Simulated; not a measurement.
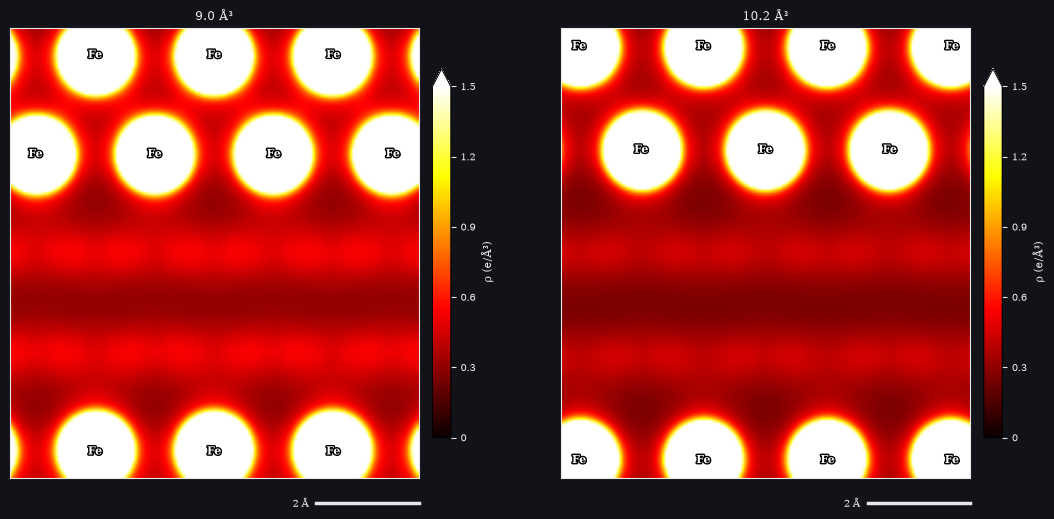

Fe. The valence electron density of cells scaled evenly to different volumes (given per atom above each panel), on the (110) plane of each (indices in the axes of the cell below), at one length scale and on one colour scale.

A generated structure, not necessarily the stable one; spin-polarised.

The calculation used DFT, PBEsol, plane waves (420 eV) with PAW, scalar-relativistic.

The density is the valence pseudo-density of a PAW calculation; it isn't the true density close to the nuclei.

The largest cell:

```
CELL_PARAMETERS angstrom
-2.85916 2.86105 1.18964
2.86105 -2.85916 1.18964
1.49865 1.49865 -1.18618
ATOMIC_POSITIONS crystal
Fe 0.00007 0.99993 0.00000
Fe 0.74993 0.25007 0.50000
```

| volume (Å³/atom) | Fe–Fe contact in the plane (Å) | ρ at its midpoint (e/Å³) | largest moment (μB) | 
| --- | --- | --- | --- |
| 8.98 | 2.262 | 0.551 | 0.43 | 
| 9.80 | 2.328 | ? | ? | 
| 10.20 | 2.360 | 0.449 | 0.90 | 

Question: Estimate the missing row, and compare with the calculation.

Answer: Over the known rows ln ρ falls by 2.09 per Å of Fe–Fe distance (the line through the two), which gives 0.480 e/Å³ at 2.328 Å; the calculation gives 0.482 e/Å³. For the largest moment, a straight line in volume between the neighbouring rows gives 0.75 μB; the calculation gives 0.75.

Cost: 3 timed runs behind this (inputs of 2 atoms) took 2 to 4.5 min of wall time each, on 2 threads of Arm Neoverse V2. The hosts were shared, so the times are rough. The program was a development build.
